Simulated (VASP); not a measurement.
**SrPb: 7 runs along one coordinate**

System: SrPb (F-43m, 2 atoms in the cell).
Method: Kohn-Sham DFT of a periodic cell, PBE, VASP PAW PBE potentials, recommended, no spin polarisation (VASP 6.6.1).

The 7 runs differ only in the geometry, by an even scaling of the cell at fixed fractional positions. The structure was built on a prototype by a generator; it need not be a known phase.

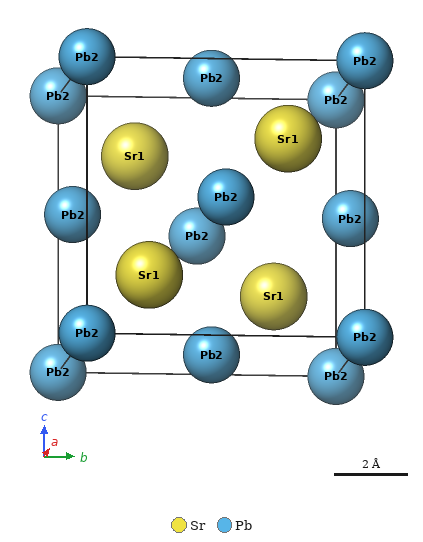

Figure 1. The structure of run 4 (spheres-only view of the cell 4 times as large as that of the calculation, set on its symmetry axes, seen at an oblique angle; atoms are numbered from 1 in the order of the input).

**INCAR of run 4**
```
  ALGO = Normal
  EDIFF = 1E-7
  ENCUT = 520
  GGA = PE
  ISIF = 2
  ISMEAR = -1
  LASPH = T
  LCHARG = F
  LREAL = F
  LWAVE = F
  NBANDS = 19
  NELM = 80
  PREC = Accurate
  SIGMA = 0.05
```

**KPOINTS of run 4**
```
k-points
0
Gamma
  6 6 6
```

**POSCAR of run 4**
```
SrPb
1.0
    0.0000000000      3.8596000000      3.8596000000
    3.8596000000      0.0000000000      3.8596000000
    3.8596000000      3.8596000000      0.0000000000
Sr Pb
1 1
Direct
    0.2500000000      0.2500000000      0.2500000000
    0.0000000000      0.0000000000      0.0000000000
```

Command:
```bash
cat potpaw_PBE.64/Sr_sv/POTCAR potpaw_PBE.64/Pb_d/POTCAR > POTCAR
mpirun -np 1 vasp_std > vasp.out
```

Lattice vectors (Å) and fractional positions of run 4:
```
   0.000000    3.859600    3.859600
   3.859600    0.000000    3.859600
   3.859600    3.859600    0.000000
Sr  0.250000  0.250000  0.250000
Pb  0.000000  0.000000  0.000000
```

Run 5 has the same physical settings and fractional positions; its lattice vectors (Å) are:
```
   0.000000    3.885161    3.885161
   3.885161    0.000000    3.885161
   3.885161    3.885161    0.000000
```

**Results, with one run withheld**

| run | volume per atom (Å³) | free energy per atom, from the lowest run given (meV) | pressure (GPa) |
| --- | --- | --- | --- |
| 1 | 54.045 | 9.76 | 0.89 |
| 2 | 55.195 | 4.39 | 0.57 |
| 3 | 56.345 | 1.19 | 0.27 |
| 4 | 57.495 | 0.00 | 0.01 |
| 5 | 58.644 | ? | ? |
| 6 | 59.794 | 2.82 | −0.44 |
| 7 | 60.944 | 6.52 | −0.64 |

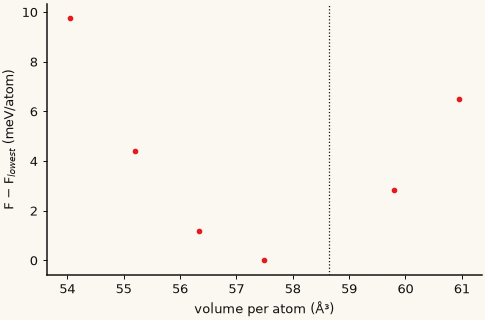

Figure 2. Free energy per atom of the runs given; the dotted line marks run 5.

What should run 5 give?

A cubic polynomial in V^(−2/3) (the Birch–Murnaghan form), fitted to the 6 runs given, misses them by at most 0.01 meV per atom. With x = V^(−2/3) − 0.06735 Å⁻², it reads F = 0.11863 + 795.43 x + 1.115e+06 x² − 3.8923e+05 x³ (meV per atom). At run 5 it gives 0.59 meV per atom, and the run itself gives 0.60. The slope of the fit gives a pressure −dF/dV of −0.20 GPa there, and the run prints −0.23 GPa. The fit has its minimum at 57.670 Å³ per atom, where V d²F/dV² gives 12.4 GPa: the bulk modulus at this level, since symmetry fixes the shape and the positions.

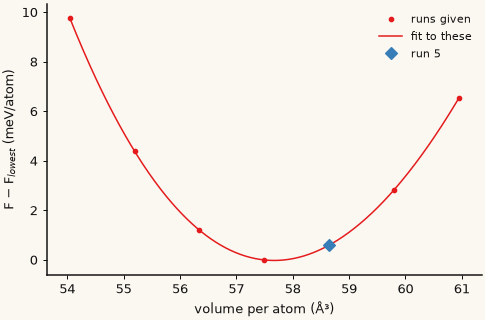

Figure 3. The fit and the withheld run.

**OSZICAR and lines of OUTCAR (run 5)**
```
N       E                     dE             d eps       ncg     rms          rms(c)
DAV:   1     0.204111082867E+03    0.20411E+03   -0.10909E+04   608   0.113E+03
DAV:   2     0.119429745561E+02   -0.19217E+03   -0.18773E+03   620   0.314E+02
DAV:   3    -0.385047785212E+01   -0.15793E+02   -0.15686E+02  1040   0.924E+01
DAV:   4    -0.445619234343E+01   -0.60571E+00   -0.59963E+00   860   0.125E+01
DAV:   5    -0.451584293271E+01   -0.59651E-01   -0.59577E-01  1003   0.327E+00    0.114E+01
DAV:   6    -0.449125403685E+01    0.24589E-01   -0.47678E-02   803   0.169E+00    0.639E+00
DAV:   7    -0.448624576233E+01    0.50083E-02   -0.63315E-02   719   0.216E+00    0.406E-01
DAV:   8    -0.448848936325E+01   -0.22436E-02   -0.72890E-03  1033   0.450E-01    0.157E-01
DAV:   9    -0.448854230689E+01   -0.52944E-04   -0.17839E-04   718   0.103E-01    0.837E-02
DAV:  10    -0.448868808911E+01   -0.14578E-03   -0.26980E-04   776   0.911E-02    0.494E-02
DAV:  11    -0.448869228286E+01   -0.41937E-05   -0.21106E-05   942   0.220E-02    0.342E-02
DAV:  12    -0.448869624831E+01   -0.39654E-05   -0.30074E-05   935   0.336E-02    0.387E-02
DAV:  13    -0.448869681883E+01   -0.57052E-06   -0.42665E-06   819   0.171E-02    0.211E-02
DAV:  14    -0.448869743455E+01   -0.61572E-06   -0.35415E-06  1022   0.116E-02    0.131E-03
DAV:  15    -0.448869733518E+01    0.99363E-07   -0.19452E-07   569   0.352E-03
   1 F= -.44886973E+01 E0= -.44573818E+01  d E =-.626311E-01
[... from OUTCAR:]
  free energy    TOTEN  =        -4.48869734 eV
  energy without entropy =       -4.42606627  energy(sigma->0) =       -4.45738180
 E-fermi :   1.0661     XC(G=0):  -6.9760     alpha+bet : -6.0437
  free  energy   TOTEN  =        -4.4886973352 eV
  energy  without entropy=       -4.4260662653  energy(sigma->0) =       -4.45738180
```

Notes: Spin–orbit coupling is left out, which matters for Pb.

Wall time of the runs with 2 atoms in the input: PBE equation of state (6 runs), 24 to 35 s each; PBE single point, 33 s. They ran on one MPI rank of Intel Xeon 6975P-C (Granite Rapids). This isn't a like-for-like benchmark. The hosts were shared with other jobs.
